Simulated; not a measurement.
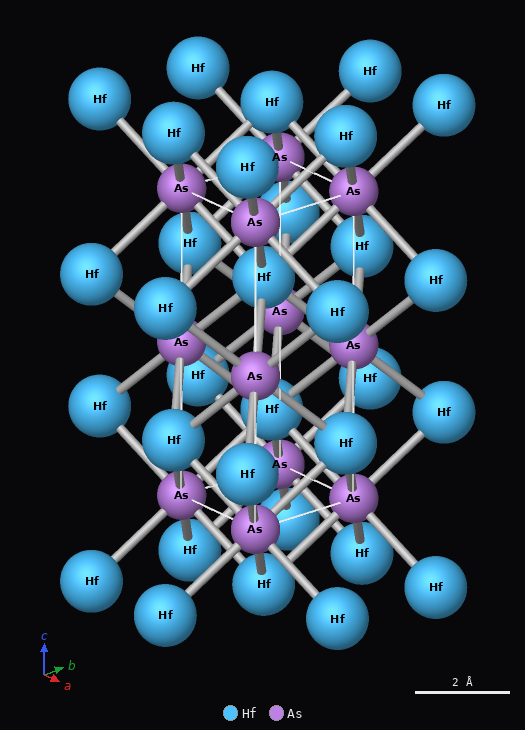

A ball-and-stick picture of a crystal structure, seen slightly off an axis. The box is the conventional unit cell; atoms on or close to its faces, edges and corners are drawn wherever they repeat. Outside the box, the atoms bonded to those within are drawn.

HfAs, anti-NiAs type, space group P6_3/mmc (No. 194), a = 3.707 Å, b = 3.707 Å, c = 6.754 Å, α = 90.00°, β = 90.00°, γ = 120.00°. The initial geometry was a structure type filled with these elements by a generator (whether the compound takes this form wasn't checked). Earlier steps of the study, as a rule a relaxation of our own, may have changed the cell and positions, so they can lie some per cent off the listed ones. The program was used for an electronic-structure calculation on it.

This one geometry was computed with an electronic-structure code (DFT, plane waves, PAW) at four levels of theory: r2SCAN, PBE with spin-orbit coupling, LDA and PBEsol.

Q: Which level gives the highest pressure at this volume, and what does that say about its equilibrium volume?

A: Highest: PBE with spin-orbit coupling (-0.1 GPa), which points to the largest equilibrium volume. Lowest, with the smallest volume: LDA (-7.7 GPa). Levels within 0.5 GPa of each other can't be told apart.

Q: How does the band gap change with the level of theory?

A: All levels give a metal.

Q: Collect the results in a table.

A:
| level | cutoff (eV) | k-mesh of the run's cell | gap (eV) | pressure (GPa) |
| --- | --- | --- | --- | --- |
| r2SCAN | 500 | 10×10×6 | metal | -1.7 |
| PBE with spin-orbit coupling | 420 | 10×10×6 | metal | -0.1 |
| LDA | 420 | 10×10×6 | metal | -7.7 |
| PBEsol | 420 | 10×10×6 | metal | -4.6 |

Gaps are taken on the k-mesh or band path of each run.

Wall times with 4 atoms in the input: LDA single point, 8.5 s; PBEsol single point, 8.5 s; r2SCAN single point, 20 s; PBE single point with spin-orbit coupling, 92 s. They ran on 2 threads of Arm Neoverse V1. Launch command: `dft run input.yaml --threads 2 --pin off --max-ram 2662MiB --backend cpu --events-out ev --progress --plain --runs-dir out`. The times give a sense of scale, and aren't a controlled comparison. The hosts were shared with other jobs. The program was a development build.
